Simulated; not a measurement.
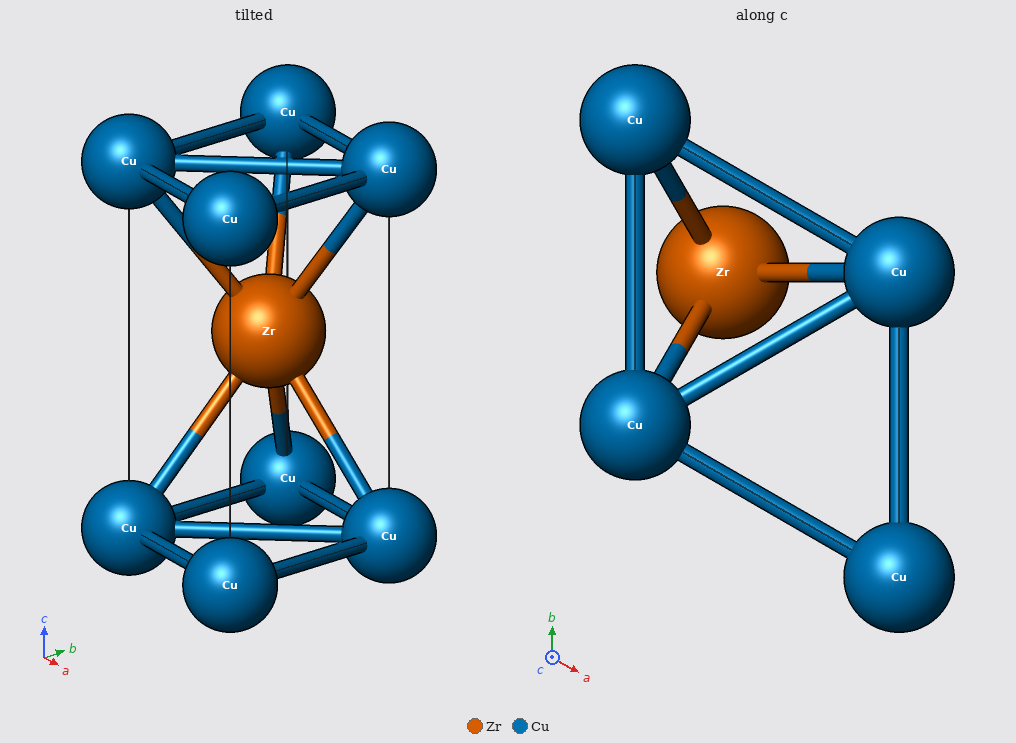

Ball-and-stick representation of a periodic structure, projected slightly off an axis and along the c axis. Thin lines show the conventional unit cell, with boundary atoms drawn in all their periodic places. Cell: a = 3.08 Å, b = 3.08 Å, c = 4.42 Å, α = 90.00°, β = 90.00°, γ = 120.00°.

Its origin is a structure type filled with these elements by a generator (whether the compound takes this form wasn't checked). Earlier steps of the study may have refined or changed the cell and positions. It went into a calculation with the program.

Explain the picture.

Answer. Formula: ZrCu. It belongs to space group P-6m2 (No. 187) and has a primitive hexagonal lattice. The cell holds 2 atoms (1 Zr, 1 Cu), Z = 1. Each Zr has six Zr and six Cu in a distorted anticuboctahedral arrangement (about 3.1 Å to Zr, 2.8 Å to Cu). Cu is coordinated by six Zr and six Cu in a distorted anticuboctahedral arrangement (about 2.8 Å to Zr, 3.1 Å to Cu). The bonds build a three-dimensional framework.

Results below were computed with DFT PBE, scalar-relativistic, plane waves, PAW; the settings were an energy cutoff of 420 eV, a 24×24×12 mesh of k-points, Gaussian smearing of 0.1 eV, no spin polarisation.

Is it conducting or gapped at this level?

Answer. No gap: in this calculation bands cross the Fermi level.

How are the electrons shared out in a Bader analysis?

Answer. Zr +0.74 e; Cu -0.74 e.

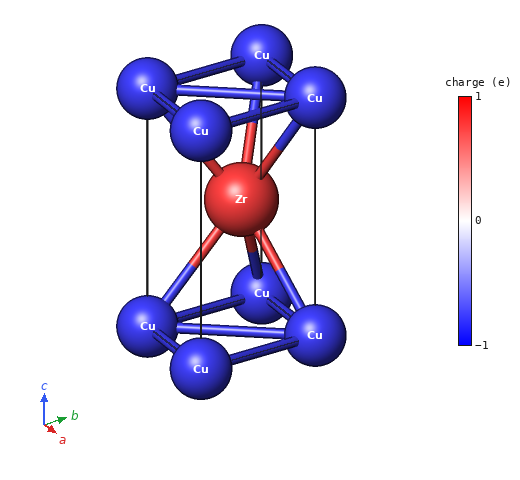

The atoms coloured by those charges. The run's cell of 2 atoms is drawn.

Can this geometry be taken as optimised?

Answer. Yes. All forces vanish to within 0.01 eV/Å. The pressure is 0.0 GPa, close to zero.

The PBE single point behind this (2 atoms in its input) took 83 s of wall time on one thread of Arm Neoverse V1, with a peak memory of 0.63 GiB. Launch command: `dft run input.yaml --threads 1 --pin off --max-ram 2560MiB --backend cpu --events-out ev --progress --plain --runs-dir out`. The host was shared, so the time is rough. The program was a development build.
